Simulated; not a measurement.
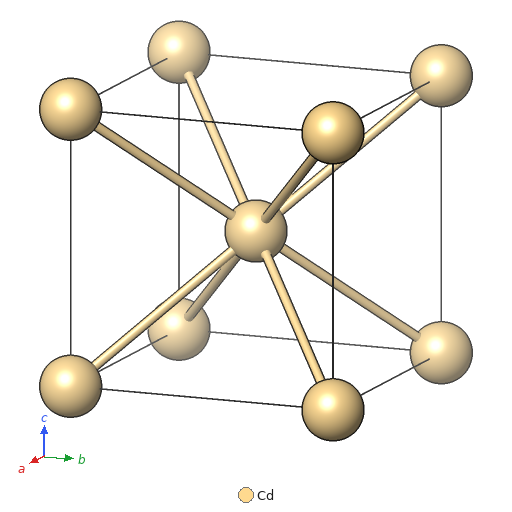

System: Cd, space group Im-3m (No. 229). The picture shows the conventional cell.

Starting cell:
```yaml
crystal:
  lattice:
    - [-1.74760, 1.74760, 1.74760]
    - [1.74760, -1.74760, 1.74760]
    - [1.74760, 1.74760, -1.74760]
  atoms:
    - { symbol: Cd, position: [0.00000, 0.00000, 0.00000] }
```

One of the inputs:
```
crystal:
  lattice:
    - [-1.7239814117, 1.7239814117, 1.7239814117]
    - [1.7239814117, -1.7239814117, 1.7239814117]
    - [1.7239814117, 1.7239814117, -1.7239814117]
  atoms:
    - { symbol: Cd, position: [0.0, 0.0, 0.0] }
hamiltonian:
  xc: pbesol
  pseudopotentials:
    kind: paw
    paw:
      Cd: "pseudopotentials/Cd.paw"
basis:
  ecutwfc: 420
  fft_grid_basis: typed
kpoints:
  mp_grid: { grid: [14, 14, 14], shift: [0, 0, 0] }
magnetization:
  spin_polarized: false
scf:
  occupations: { method: fermi_dirac, width: 0.1 }
  lower_state_search: "off"
output:
  stress: true
```

Calculation: plane-wave DFT, scalar-relativistic PAW made under PBE with cores redone for the functional, no dispersion; the given relaxed cell is scaled uniformly, energy at zero smearing counts from the unscaled cell, pressure at the given Fermi-Dirac smearing is positive in compression. Level: PBEsol, no spin polarisation.

- wave cutoff: 420 eV
- smearing width: 0.1 eV
- k mesh: 14×14×14

V(given) is 21.35 Å³/atom.

Predict the energy change per atom and pressure against V/V(given). The V/V(given) takes the values 0.88, 0.92, 0.96, 1.00, 1.04, 1.08, 1.12.

A third-order Birch–Murnaghan fit gives V0 = 21.32 Å³/atom, B0 = 52.5 GPa and B′ = 6.1. The energy change per atom is 66.09 meV at V/V(given) 0.88 and 39.49 meV at 1.12; the lowest computed point is at V/V(given) 1.00 (0.00 meV). The pressure falls from 9.70 GPa at V/V(given) 0.88 to −4.22 GPa at 1.12, and changes sign near 1.00.

```
V/V(given)  energy change per atom (meV)  pressure (GPa)
      0.88                         66.09            9.70
      0.92                         26.19            5.53
      0.96                          5.68            2.35
      1.00                          0.00           -0.06
      1.04                          5.53           -1.87
      1.08                         19.43           -3.23
      1.12                         39.49           -4.22
```

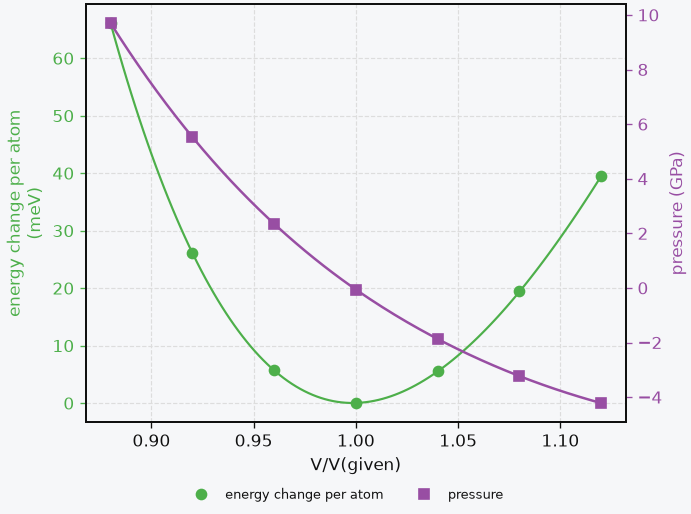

Time and hardware: 7 timed runs behind this (PBEsol equation of state) took 0.76 to 1.1 s of wall time each (median 0.84 s), on 2 threads of Arm Neoverse V2. The hosts were shared with other jobs. The program was a development build.
